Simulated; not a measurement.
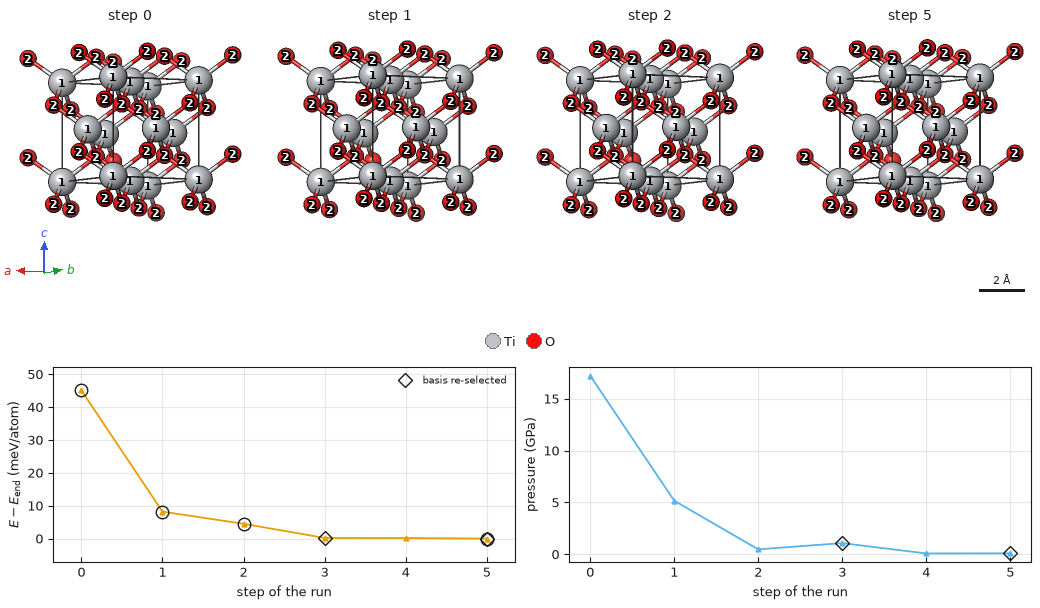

Frames of a relaxation of crystalline TiO (built on the zinc blende type) (coarse preliminary run), marked on the history of the run. Style: ball-and-stick. Shown: the conventional cell (4 times the calculation's cell), from a free direction. Lengths and directions refer to the drawn axes.

The calculation used DFT PBEsol, scalar-relativistic, plane waves, PAW. (plane-wave cutoff 420 eV; k-point mesh 8 × 8 × 8; occupations gaussian; smearing width 0.1 eV; collinear spin; cell and atoms relaxed; force threshold 0.05 eV/Å; at most 80 steps)

**Describe the path.**

The atoms keep their places relative to the cell (all moves are under 0.005 Å). The drawn cell changes as follows: a = b = c 4.463 → 4.579 Å (+2.6 %); the volume changes by +8.0 %. Near-neighbour distances that change, for instance: Ti1–Ti1 3.156 → 3.238 Å, Ti1–O2 1.933 → 1.983 Å. The space group stays F-43m (No. 216). After 3 accepted moves (5 points after the start) the energy has fallen by 45.1 meV per atom. All forces vanish by symmetry, so only the cell relaxes. Pressure: 17.24 GPa at the start and 0.10 GPa at the end. At 2 points the geometry stayed and the basis and grid were re-selected for the new cell (energy shift of 4.3 meV per atom at most each time). The run took 14 s on 1 thread of Arm Neoverse V2 (shared host), peak memory 0.29 GiB. Energy changes below include the shifts from bases selected anew. From step 0 to 1: volume +5.1 %, energy −36.9 meV per atom. From step 1 to 2: volume +2.2 %, energy −3.7 meV per atom. From step 2 to 5: volume +0.5 %, energy −4.5 meV per atom.
